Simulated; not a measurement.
System: MgO.

Method: relaxed lattice of one prototype by several density functionals, zero stress, symmetry kept, spin-unpolarised plane waves.

- prototype: CsCl
- atoms in cell: 2
- periodic directions: 3

What does the calculation give for the volume per atom by functional? The cases: HSE06; r2SCAN; PBEsol; PBE; LDA.

The least value, 8.770 Å³, is that of LDA, and the largest, 9.409 Å³, that of PBE.

```tsv
functional	volume per atom (Å³)	lattice constant a (Å)
HSE06	8.986	2.619
r2SCAN	9.027	2.623
PBEsol	9.132	2.633
PBE	9.409	2.660
LDA	8.770	2.598
```

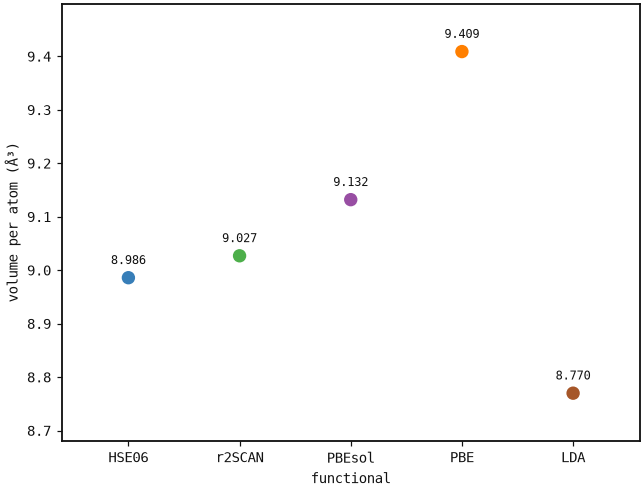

Timing: 5 timed runs behind this (inputs of 2 atoms) needed 1.6 to 14 s of wall time each (median 2.4 s), on 2 threads of Intel Xeon 6975P-C (Granite Rapids). The hosts were shared with other jobs. The program was a development build.
